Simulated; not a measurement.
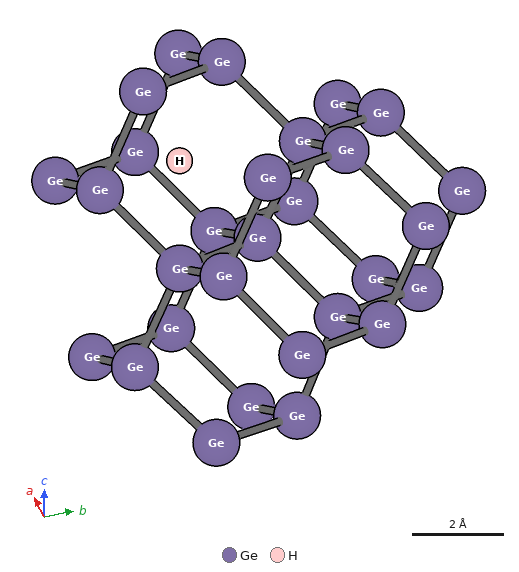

A defect cell of composition Ge64H (cell charge +2), before the relaxation. The picture is a ball-and-stick view of the atoms within 5.0 Å of the atom that moves most (axes of the cell of the calculation (origin shifted)), seen from a free direction.

These are results of DFT, PBEsol, PAW, plane waves, not measurements.

Set-up: plane-wave cutoff 420 eV; k-point mesh 1 × 1 × 1; mesh shifted by (0.25, 0.25, 0.25); collinear spin; atoms relaxed in a fixed cell; force threshold 0.03 eV/Å; at most 80 steps.

```
CELL_PARAMETERS angstrom
11.35118 0.00000 0.00000
0.00000 11.35118 0.00000
0.00000 0.00000 11.35118
ATOMIC_POSITIONS crystal
Ge 0.00281 0.00048 0.00463
Ge 0.99821 0.99912 0.50212
Ge 0.99770 0.50360 0.99838
Ge 0.99888 0.49840 0.50153
Ge 0.49972 0.00199 0.99906
Ge 0.49979 0.99974 0.50382
Ge 0.49741 0.49993 0.00108
Ge 0.50103 0.49740 0.50275
Ge 0.12480 0.12556 0.12462
Ge 0.12592 0.12481 0.62844
Ge 0.12479 0.62263 0.12521
Ge 0.12499 0.62254 0.62525
Ge 0.62530 0.12787 0.12399
Ge 0.62438 0.12243 0.62740
Ge 0.62543 0.62670 0.12584
Ge 0.63003 0.62493 0.62428
Ge 0.24805 0.24810 0.99788
Ge 0.25138 0.24924 0.50008
Ge 0.25184 0.74994 0.00112
Ge 0.25087 0.74653 0.49907
Ge 0.75184 0.24961 0.99995
Ge 0.75077 0.25142 0.50200
Ge 0.74612 0.74889 0.99880
Ge 0.74850 0.74857 0.49736
Ge 0.37412 0.37562 0.12316
Ge 0.37842 0.37373 0.62530
Ge 0.37320 0.87332 0.12961
Ge 0.37041 0.87632 0.62665
Ge 0.87632 0.37538 0.12214
Ge 0.87403 0.37322 0.62453
Ge 0.87580 0.87639 0.12388
Ge 0.87686 0.87735 0.62184
Ge 0.24927 0.00164 0.24937
Ge 0.25069 0.99723 0.75257
Ge 0.25207 0.49727 0.25171
Ge 0.24968 0.50074 0.74891
Ge 0.75096 0.99664 0.24968
Ge 0.74843 0.00060 0.75084
Ge 0.75002 0.50217 0.25166
Ge 0.74941 0.50246 0.75277
Ge 0.37704 0.12430 0.37505
Ge 0.37666 0.12537 0.87396
Ge 0.37370 0.62443 0.37559
Ge 0.37325 0.62330 0.87438
Ge 0.87287 0.12500 0.37782
Ge 0.87276 0.12357 0.87384
Ge 0.87533 0.62696 0.37510
Ge 0.87644 0.62579 0.87265
Ge 0.99969 0.24933 0.25015
Ge 0.00020 0.24919 0.74713
Ge 0.99935 0.75115 0.25030
Ge 0.00112 0.75184 0.74770
Ge 0.49877 0.25003 0.24981
Ge 0.50146 0.24711 0.74606
Ge 0.49988 0.74769 0.24931
Ge 0.49977 0.75093 0.74873
Ge 0.12486 0.37303 0.37399
Ge 0.12343 0.37664 0.87717
Ge 0.12244 0.87380 0.37506
Ge 0.12787 0.87583 0.87335
Ge 0.62692 0.37484 0.37452
Ge 0.62603 0.37296 0.87463
Ge 0.62565 0.87720 0.37476
Ge 0.62318 0.87703 0.87634
H 0.37606 0.37560 0.37481
```

### Predict the outcome.

Over 10 geometry steps the energy falls by 0.859 eV per cell of the calculation. The largest force component goes from 0.69 to 0.016 eV/Å. The atom that moves furthest is Ge35 (0.56 Å along [1 −1 1]). By element the largest moves are Ge 0.56 Å, H 0.25 Å. The lattice vectors keep their values. Some distances before and after: Ge35–H65 2.417 → 1.645 Å, Ge11–Ge35 2.485 → 2.909 Å, Ge8–Ge26 2.417 → 2.472 Å, Ge17–Ge25 2.483 → 2.433 Å. New near contacts form, among them: Ge35–H65 (2.42 → 1.64 Å). Among the angles between lasting bonds that change: Ge35–Ge25–Ge53 107.7° → 92.3°, Ge8–Ge43–Ge35 108.6° → 93.4°, Ge25–Ge35–Ge57 110.3° → 119.9°. The program noted that the starting moments weren't kept.

Step by step:

```
step  E − E(0), meV/atom  largest force component, eV/Å
   0                0.00                         0.6872
   1               -6.34                         0.1270
   2               -6.86                         0.2288
   3               -6.86                         0.2288
   4               -7.79                         0.3409
   5               -8.90                         0.4264
   6              -10.34                         0.3698
   7              -11.66                         0.3474
   8              -13.05                         0.1404
   9              -13.11                         0.0917
  10              -13.21                         0.0160
```

The end point in the same view:

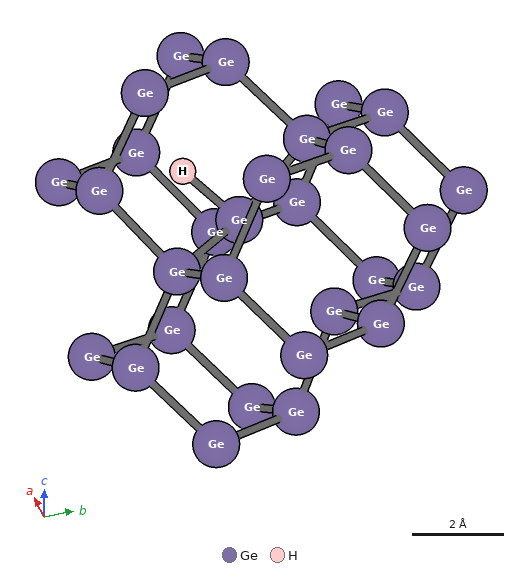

Limits of the set-up: the cell is charged, on a uniform background, and energies carry no finite-size correction.

The PBEsol relaxation behind this (65 atoms in its input) took 19 s (wall time) on one NVIDIA GB200 GPU, with 8 threads of Arm Neoverse V2. The command was `dft run in.yaml --threads 8 --pin off --max-ram 118750MiB --runs-dir r --events-out ev --progress --plain --backend cuda --devices 0, --max-vram 170GiB`. The host was shared with other jobs. The program was a development build.
